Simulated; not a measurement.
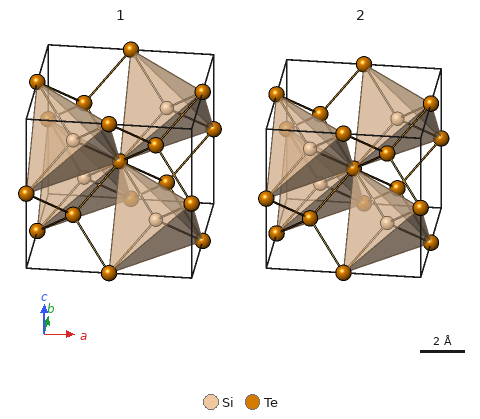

Two geometries of a crystal of SiTe₂ (a generated structure, set up in F-43m) (coarse preliminary run), drawn at one scale. One is the start of a relaxation, the other its converged end. Style: polyhedral. Shown: the conventional cell (4 times the calculation's cell), from a free direction. Lengths and directions refer to the drawn axes.

The calculation used an electronic-structure code, DFT PBE, scalar-relativistic, plane waves, PAW. (plane-wave cutoff 420 eV; k-point mesh 4 × 4 × 4; occupations gaussian; smearing width 0.1 eV; no spin polarisation; cell and atoms relaxed; force threshold 0.04 eV/Å; at most 70 steps)

Which one is relaxed?

Answer. Structure 2 is the relaxed one. The atoms keep their places relative to the cell (all moves are under 0.005 Å). The drawn cell changes as follows: a = b = c 7.634 → 7.126 Å (−6.7 %); the volume changes by −18.7 %. Among the contacts that change: Si–Te 3.306 → 3.086 Å, Te–Te 3.306 → 3.086 Å. The space group stays F-43m (No. 216). After 3 accepted moves (4 points after the start) the energy has fallen by 137 meV per atom. All forces vanish by symmetry, so only the cell relaxes. Pressure: −5.28 GPa at the start and −0.20 GPa at the end. The SCF was repeated once at an unchanged geometry on a basis and grid sized afresh for the cell, which shifted the energy by 0.6 meV per atom at most.

Cost: the PBE cell relaxation behind this (3 atoms in its input) took 7.8 s of wall time on one thread of AMD EPYC 7B13 (Zen 3), with a peak memory of 0.41 GiB. Launch command: `dft run input.yaml --threads 1 --pin off --max-ram 2560MiB --backend cpu --events-out ev --progress --plain --runs-dir out`. The host was shared, and the program was a development build.
